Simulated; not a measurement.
System: P (space group Pm-3m).

Calculation: plane-wave DFT, scalar-relativistic PAW made under PBE with cores redone for the functional, no dispersion; the given relaxed cell is scaled uniformly, energy at zero smearing counts from the unscaled cell, pressure at the given Fermi-Dirac smearing is positive in compression. All runs: no spin polarisation.

- wave cutoff: 420 eV
- smearing width: 0.1 eV

Settings that differ: PBEsol: k mesh 15×15×15; RPBE: k mesh 14×14×14; V(given) differs: PBEsol 14.11 Å³/atom, RPBE 14.82 Å³/atom.

Predict the pressure against V/V(given), with one curve for each functional. The cases: PBEsol; RPBE.

The fitted equilibrium volumes, smallest first, are PBEsol 14.22, RPBE 14.93 Å³/atom. The fitted bulk moduli, smallest first, are RPBE 104, PBEsol 125 GPa. For PBEsol, the pressure falls from 22.61 GPa at V/V(given) 0.88 to −9.97 GPa at 1.12, and changes sign near 1.01. For RPBE, the pressure falls from 19.54 GPa at V/V(given) 0.88 to −8.94 GPa at 1.12, and changes sign near 1.01.

PBEsol:
```csv
V/V(given),pressure (GPa)
0.88,22.61
0.92,13.90
0.96,6.94
1.00,0.98
1.04,-3.80
1.08,-7.35
1.12,-9.97
```

RPBE:
```csv
V/V(given),pressure (GPa)
0.88,19.54
0.92,11.54
0.96,5.44
1.00,0.90
1.04,-2.89
1.08,-6.24
1.12,-8.94
```

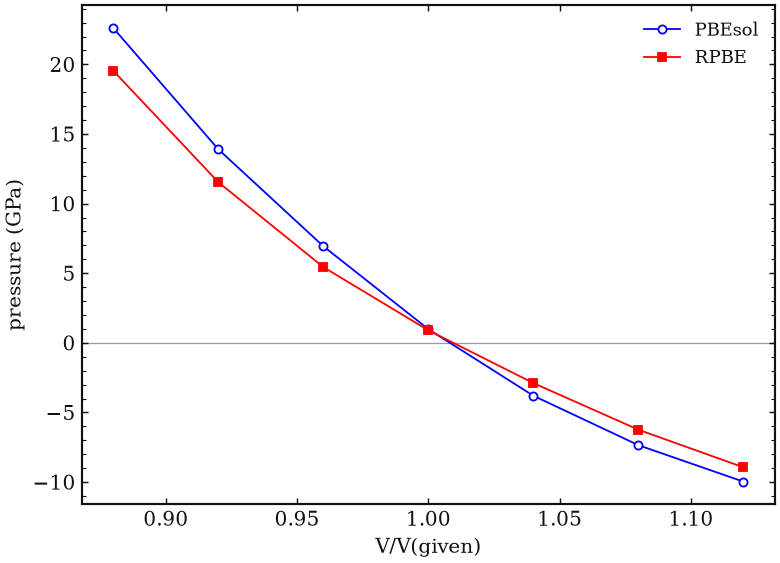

Wall time of the runs: RPBE equation of state (7 runs), 0.42 to 1.2 s each on 2 threads of Arm Neoverse V2; PBEsol equation of state (7 runs), 0.55 to 0.63 s each on 2 threads of AMD EPYC 7R43 (Zen 3). Each time covers all that its run computed. The hosts were shared with other jobs. The program was a development build.
